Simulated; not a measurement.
Given this structure, the end point of a relaxation with DFT, PAW plane waves, pbe; the starting structure was generated, so it need not be a known form of this composition, written in its standard cell:

```
Cu Si O
1.0
     5.02500    0.00000    0.00000
    -2.51250    4.35178    0.00000
     0.00000    0.00000   14.82988
Cu Si O
6 6 18
Direct
  0.00000 0.00000 0.00000
  0.33333 0.66667 0.16667
  0.66667 0.33333 0.33333
  0.00000 0.00000 0.50000
  0.33333 0.66667 0.66667
  0.66667 0.33333 0.83333
  0.00000 0.00000 0.25000
  0.66667 0.33333 0.08333
  0.66667 0.33333 0.58333
  0.33333 0.66667 0.41667
  0.33333 0.66667 0.91667
  0.00000 0.00000 0.75000
  0.31885 0.00000 0.25000
  0.00000 0.31885 0.25000
  0.68115 0.68115 0.25000
  0.34782 0.33333 0.08333
  0.66667 0.01448 0.08333
  0.98552 0.65218 0.08333
  0.98552 0.33333 0.58333
  0.66667 0.65218 0.58333
  0.34782 0.01448 0.58333
  0.01448 0.66667 0.41667
  0.33333 0.34782 0.41667
  0.65218 0.98552 0.41667
  0.65218 0.66667 0.91667
  0.33333 0.98552 0.91667
  0.01448 0.34782 0.91667
  0.68115 0.00000 0.75000
  0.00000 0.68115 0.75000
  0.31885 0.31885 0.75000
```

Predict the [100] zone-axis pattern (200 kV, kinematic, B = 1 Å²).

The spots form an oblique net whose two shortest vectors correspond to d = 3.75 Å and 2.82 Å, 80.0° apart. They are 0 1 2 (itself too weak to see) and 0 1 -4. The pattern has symmetry 2. The lattice centring (R) removes all reflections that break −h + k + l = 3n; a glide plane extinguishes reflections such as 0 0 3, 0 1 -1, 0 1 5; reflections such as 0 1 2, 0 4 2 are allowed by the space group alone, but for these atoms absent or too weak to see.

Strongest reflections with d > 1.00 Å, one of each family (|F|² from tabulated Gaussian fits of the electron scattering factors, times a small damping for the curvature of the Ewald sphere):

| hkl | d (Å) | I (strongest = 100) |
| --- | --- | --- |
| 0 1 -4 | 2.822 | 100 |
| 0 3 0 | 1.451 | 68 |
| 0 0 12 | 1.236 | 43 |
| 0 1 8 | 1.705 | 36 |
| 0 2 4 | 1.877 | 35 |
| 0 0 6 | 2.472 | 27 |

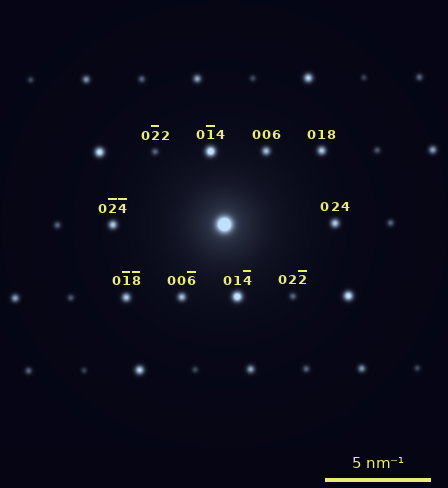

Calculated pattern, seen from the source side with [100] pointing towards the source.

The run behind this (10 atoms in its input) took 82 s of wall time on 2 threads of Arm Neoverse V2. Launch command: `dft run input.yaml --threads 2 --pin off --max-ram 3584MiB --backend cpu --events-out ev --progress --plain --runs-dir out`. The host was shared, so the time is rough. The program was a development build.
